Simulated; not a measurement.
GdN: single-point calculation (part 1 of 3)

System: GdN (2 atoms in the cell).
Method: DFT PBE+U, spin-orbit coupling, plane waves, PAW, Ueff = 2 eV on Gd atom 1 f.

The structure was built on a prototype by a generator; it need not be a known phase. It belongs to a series of runs on one base structure; here: random orbitals: harmonics, low filling. Figures and captions count atoms from 1; the log counts them from 0 in places.

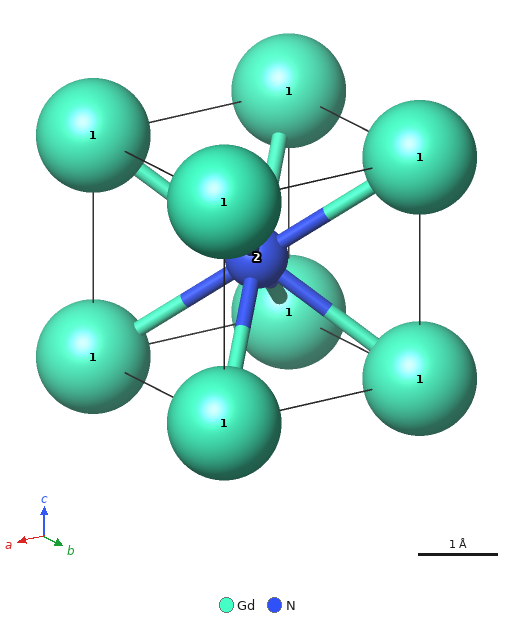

Figure 1. The structure as given in the input (ball-and-stick view of the cell of the calculation, seen at an oblique angle; atoms are numbered from 1 in the order of the input). An atom can appear more than once, as a periodic image. Near neighbours in the periodic cell (some may lie outside the picture): Gd has 8 N at 2.59 Å; N has 8 Gd at 2.59 Å.

**Summary**

```csv
quantity,value
outcome,converged
space group (tolerance 0.01 Å),Pm-3m (221)
electrons treated,23
free energy,−9727.6601 eV
Fermi energy,17.552 eV
gap on the k-point mesh,none (metallic)
net moment of the cell,6.93 μB
integrated absolute moment,7.16 μB
pressure,7.01 GPa
largest force (length of the vector),under 0.001 eV/Å
hardware,"2 threads of Arm Neoverse V2, 112 GiB of memory available, shared host"
wall time,41 s (CPU time 80 s)
peak memory,0.56 GiB
```

Warnings of the run: the typed occupations were not kept; the SCF threshold is looser than advised for the printed stress; the occupation matrices lower the symmetry. The cell is under a pressure of 7.0 GPa at this level, so it is not at its volume of zero pressure.

**Input**
```yaml
crystal:
  lattice:
    - [2.99355465, 0.0, 0.0]
    - [0.0, 2.99355465, 0.0]
    - [0.0, 0.0, 2.99355465]
  atoms:
    - { symbol: Gd, position: [0.0, 0.0, 0.0], spin: 5.0, spin_axis: [1.0, 0.0, 0.0] }
    - { symbol: "N", position: [0.5, 0.5, 0.5] }
basis:
  ecutwfc: 420
  ecutrho_ratio: 4
kpoints:
  mp_grid: { grid: [6, 6, 6] }
hamiltonian:
  xc: pbe
  hubbard:
    sites:
      - { site: 0, l: f, u_eff: 2.0, starting_ns: [{ occupation_matrix: s0 }] }
    occupation_matrices:
      s0:
        spinor_matrix:
          - [[0.02, 0.0], [0.0, 0.0], [0.0, 0.0], [0.0, 0.0], [0.0, 0.0], [0.0, 0.0], [0.0, 0.0], [0.0, 0.0], [0.0, 0.0], [0.0, 0.0], [0.0, 0.0], [0.0, 0.0], [0.0, 0.0], [0.0, 0.0]]
          - [[0.0, 0.0], [0.495, 0.0], [0.0, 0.0], [0.0, 0.0], [0.0, 0.0], [0.0, 0.0], [0.0, 0.0], [0.0, 0.0], [0.475, 0.0], [0.0, 0.0], [0.0, 0.0], [0.0, 0.0], [0.0, 0.0], [0.0, 0.0]]
          - [[0.0, 0.0], [0.0, 0.0], [0.495, 0.0], [0.0, 0.0], [0.0, 0.0], [0.0, 0.0], [0.0, 0.0], [0.0, 0.0], [0.0, 0.0], [0.475, 0.0], [0.0, 0.0], [0.0, 0.0], [0.0, 0.0], [0.0, 0.0]]
          - [[0.0, 0.0], [0.0, 0.0], [0.0, 0.0], [0.97, 0.0], [0.0, 0.0], [0.0, 0.0], [0.0, 0.0], [0.0, 0.0], [0.0, 0.0], [0.0, 0.0], [0.0, 0.0], [0.0, 0.0], [0.0, 0.0], [0.0, 0.0]]
          - [[0.0, 0.0], [0.0, 0.0], [0.0, 0.0], [0.0, 0.0], [0.495, 0.0], [0.0, 0.0], [0.0, 0.0], [0.0, 0.0], [0.0, 0.0], [0.0, 0.0], [0.0, 0.0], [0.475, 0.0], [0.0, 0.0], [0.0, 0.0]]
          - [[0.0, 0.0], [0.0, 0.0], [0.0, 0.0], [0.0, 0.0], [0.0, 0.0], [0.495, 0.0], [0.0, 0.0], [0.0, 0.0], [0.0, 0.0], [0.0, 0.0], [0.0, 0.0], [0.0, 0.0], [0.475, 0.0], [0.0, 0.0]]
          - [[0.0, 0.0], [0.0, 0.0], [0.0, 0.0], [0.0, 0.0], [0.0, 0.0], [0.0, 0.0], [0.495, 0.0], [0.0, 0.0], [0.0, 0.0], [0.0, 0.0], [0.0, 0.0], [0.0, 0.0], [0.0, 0.0], [0.475, 0.0]]
          - [[0.0, 0.0], [0.0, 0.0], [0.0, 0.0], [0.0, 0.0], [0.0, 0.0], [0.0, 0.0], [0.0, 0.0], [0.02, 0.0], [0.0, 0.0], [0.0, 0.0], [0.0, 0.0], [0.0, 0.0], [0.0, 0.0], [0.0, 0.0]]
          - [[0.0, 0.0], [0.475, 0.0], [0.0, 0.0], [0.0, 0.0], [0.0, 0.0], [0.0, 0.0], [0.0, 0.0], [0.0, 0.0], [0.495, 0.0], [0.0, 0.0], [0.0, 0.0], [0.0, 0.0], [0.0, 0.0], [0.0, 0.0]]
          - [[0.0, 0.0], [0.0, 0.0], [0.475, 0.0], [0.0, 0.0], [0.0, 0.0], [0.0, 0.0], [0.0, 0.0], [0.0, 0.0], [0.0, 0.0], [0.495, 0.0], [0.0, 0.0], [0.0, 0.0], [0.0, 0.0], [0.0, 0.0]]
          - [[0.0, 0.0], [0.0, 0.0], [0.0, 0.0], [0.0, 0.0], [0.0, 0.0], [0.0, 0.0], [0.0, 0.0], [0.0, 0.0], [0.0, 0.0], [0.0, 0.0], [0.97, 0.0], [0.0, 0.0], [0.0, 0.0], [0.0, 0.0]]
          - [[0.0, 0.0], [0.0, 0.0], [0.0, 0.0], [0.0, 0.0], [0.475, 0.0], [0.0, 0.0], [0.0, 0.0], [0.0, 0.0], [0.0, 0.0], [0.0, 0.0], [0.0, 0.0], [0.495, 0.0], [0.0, 0.0], [0.0, 0.0]]
          - [[0.0, 0.0], [0.0, 0.0], [0.0, 0.0], [0.0, 0.0], [0.0, 0.0], [0.475, 0.0], [0.0, 0.0], [0.0, 0.0], [0.0, 0.0], [0.0, 0.0], [0.0, 0.0], [0.0, 0.0], [0.495, 0.0], [0.0, 0.0]]
          - [[0.0, 0.0], [0.0, 0.0], [0.0, 0.0], [0.0, 0.0], [0.0, 0.0], [0.0, 0.0], [0.475, 0.0], [0.0, 0.0], [0.0, 0.0], [0.0, 0.0], [0.0, 0.0], [0.0, 0.0], [0.0, 0.0], [0.495, 0.0]]
    ns_hold: { iters: 12 }
scf:
  occupations: { method: gaussian, width: 0.05 }
  lower_state_search: "off"
  max_iter: 150
output:
  forces: true
  stress: true
  eigenvalues: true
  populations: true
  hubbard: { sites: [{ site: 0, l: f }] }
magnetization:
  noncollinear: true
  spin_orbit: true
```

Command:
```bash
dft run input.yaml --threads 2 --pin off --max-ram 3072MiB --backend cpu --events-out ev --progress --plain --runs-dir out
```

**The program's output**
```
Warning: crystal.symmetry: narrowed to the stabiliser of the occupation matrices — unitary ops 8 → 4, anti-unitary 8 → 4; lowered by the specified shell (site 0, l: f); largest admitted image defect 2.2e-16, smallest excluded 4.8e-1 — at a splitting's scale: the group the occupation matrices' own texture admits
Warning: output.stress: scf.convergence.dr2_threshold = 1e-7 eV (the SCF's general default) is looser than the 2e-10 eV advised for a printed stress (1e-10 eV for each atom of the cell: 2). What an SCF threshold leaves in a stress goes as its square root, and in the free energy as the threshold itself, and one threshold admits the most on a small cell: of the crystals measured, under no hybrid functional and no lock of the moments, on runs that ended without the residual-converged pass, on stresses that held no estimate of that error, the worst erred by over 100 MPa in a component at 1e-7 eV an atom and by under 5 at 1e-10. Set scf.convergence.dr2_threshold to 2e-10 eV or tighter. The threshold is an SCF's pass mark: one that does not reach it within its budget of iterations ends unconverged, or closes short of it on a stop that the run arms, and scf.convergence.dr2_threshold's page says what that costs each kind of run
Gd: projections on atomic orbitals take those of the free atom [Kr 4d10] 4f7 5s2 5p6 5d1 6s2, of charge +0.00 (hamiltonian.pseudopotentials.projection_atoms); the dataset's partial waves leave at most 3.2e-4 of an orbital's norm unspanned inside its sphere
N: projections on atomic orbitals take those of the free atom [He] 2s2 2p3, of charge +0.00 (hamiltonian.pseudopotentials.projection_atoms); the dataset's partial waves leave at most 3.0e-12 of an orbital's norm unspanned inside its sphere
band count auto-derived: 36, from the close of a first SCF at 32 (N_el = 23.0; filled up to band 23; 32 by the electrons, moments and atoms)
Engine: dft, aarch64-unknown-linux-gnu
Pseudopotentials: kind: paw_fr
Pseudopotential: Gd, paw_fr, valence charge 18, recommended cutoff 420 eV (normal), Gd.paw#standard-fr
Pseudopotential: N, paw_fr, valence charge 5, recommended cutoff 420 eV (normal), N.paw#standard-fr
Functional definition: PBE
  parameter kappa = 0.804
  parameter beta = 0.06672455060314922
  exchange = pbe_x(kappa = kappa, mu = beta*pi^2/3)
  correlation = pbe_c(beta = beta)
Crystal: 2 atoms, lattice volume = 26.826 Å³
Basis set: ecut = 420 eV, 515 PW (Γ), exchange–correlation on 48×48×48 points (8 copies of the dense FFT grid, shifted against one another)
Bands: 32, of which v1, the nominal top of the filled ones, is band 23 counted from 1 (22 counted from 0)
Symmetry: 4 space group operations + 4 with time reversal
k-points: 64 of 216 (time reversal used)
Projection manifold: j_resolved (fully-relativistic pseudo-atomic orbitals)
Non-local potential: Gd, projectors of the file, l = 0: 3, l = 1: 4, l = 2: 4, l = 3: 6
Non-local potential: N, projectors of the file, l = 0: 2, l = 1: 4, l = 2: 2
PAW form: soft (Blöchl's): semilocal exchange-correlation on the pseudo side does not see the compensation charge
PAW one-centre angular grid: Gd, 590 points (default); XC on 64 Gauss nodes
PAW one-centre angular grid: N, 110 points (default); XC on 64 Gauss nodes
Initial density: superposition of atomic densities (chi_scale 0.1, normalization cell, long waves kept (reshape's long-wave potential 0.00 eV rms))
Starting moments: Σ|m| = 5 μB on 1 of 2 sites
Initial wavefunctions: pseudopotential atomic-orbital guess
Functional: x = pbe(κ = 0.804, μ = 0.2195149727645171), c = pbe(β = 0.06672455060314922)
iter 1 solved again at ethr=1.82e-3 eV; its pass at ethr=3.10e-3 eV (dr2=4.19e-1 eV) is discarded
```
